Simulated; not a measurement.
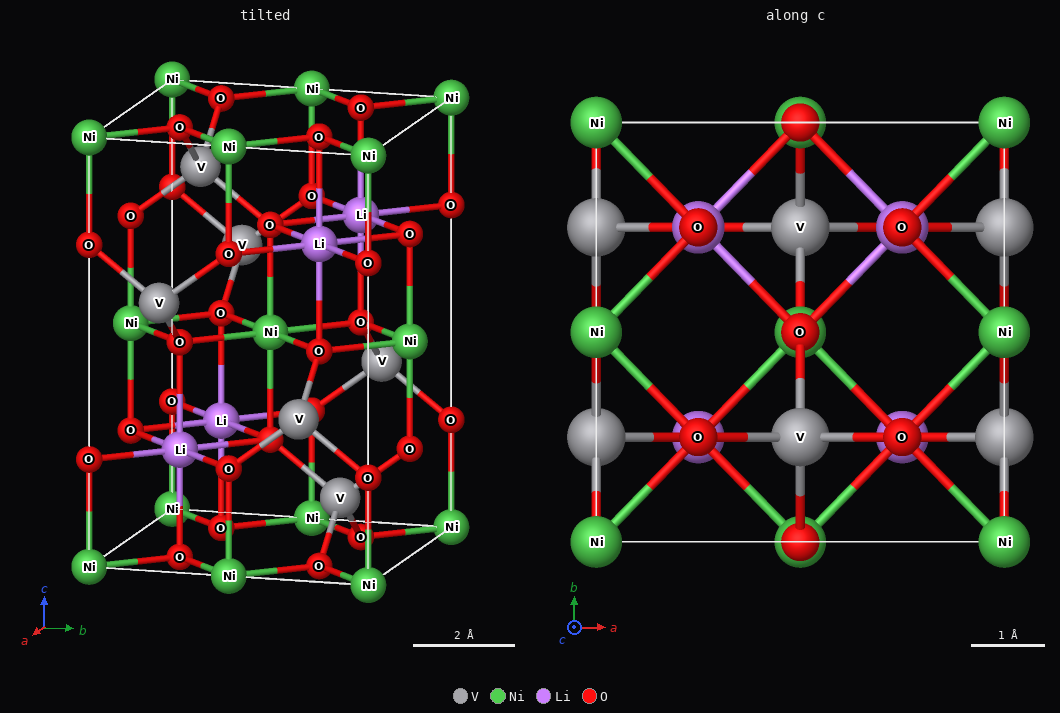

Shown here is a ball-and-stick view of the crystal, taken slightly off an axis and along the c axis. The conventional unit cell is outlined; an atom on or near a face, edge or corner is repeated at each equivalent position. Cell: a = 5.66 Å, b = 5.82 Å, c = 8.76 Å, α = 90.00°, β = 90.00°, γ = 90.00°.

The geometry is that of a generated cell, made by putting these elements into a known structure type (the compound may or may not exist in this form), without relaxation. It went into a calculation with the program.

Notes on the structure:

Answer. Chemical formula LiVNiO4. Space group Imma (No. 74), lattice body-centred orthorhombic. Atoms per cell: 28 (4 Li, 4 V, 4 Ni, 16 O). V is linked to four O in a tetrahedral arrangement at about 1.8 Å. Ni bonds to six O in a distorted octahedral arrangement at about 2.0 to 2.2 Å. Each Li atom is coordinated by six O in a distorted octahedral arrangement at about 2.0 to 2.2 Å. O takes two kinds of site: 8h with two Li, one V and one Ni (about 2.0 Å to Li, 1.8 Å to V, 2.2 Å to Ni); 8i with two Ni, one V and one Li (about 2.0 Å to Ni, 1.8 Å to V, 2.2 Å to Li). The bonds build a three-dimensional framework.

The numbers come from DFT, PAW plane waves, PBE+U, using plane waves to 420 eV, k-points about 0.36 Å⁻¹ apart, Methfessel-Paxton smearing of 0.016 eV, U_eff = 5.80 eV on Ni d, collinear spins.

Which atoms carry magnetic moments in this run, and how do they order?

Answer. The state reached is ferromagnetic. Sizes: Ni 1.7 μB; net moment 4.0 μB in the run's cell of 14 atoms.

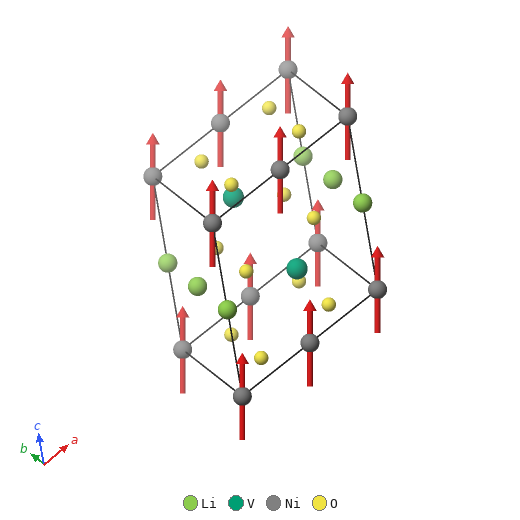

Site moments above 0.25 μB as arrows, small induced ones on non-metal atoms left out (red along the largest or up, blue against, purple across). The run's cell of 14 atoms is drawn, so axes and origin can differ from the first picture.

Does it come out as a metal, or with a gap?

Answer. A semiconductor at this level, with a gap of 2.00 eV on the k-mesh.

How charged are the atoms, by the Bader scheme?

Answer. Li +0.90 e; V +2.14 e; Ni +1.32 e; O -1.09 e.

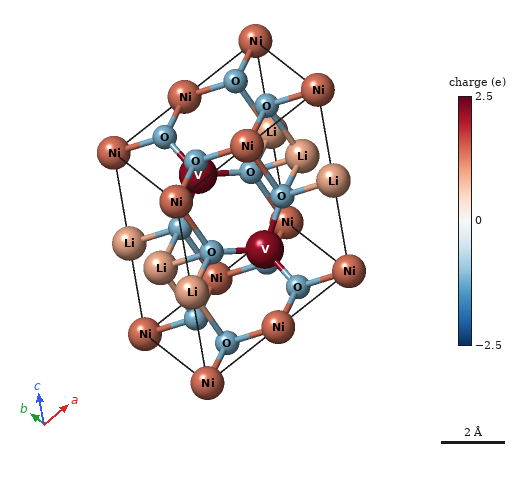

The atoms coloured by those charges. The run's cell of 14 atoms is drawn, so axes and origin can differ from the first picture.

Has the structure come to rest?

Answer. No. The largest force is 2.82 eV/Å, on O. The pressure is -7.0 GPa. The stress isn't hydrostatic: its largest component is 15.0 GPa in size.
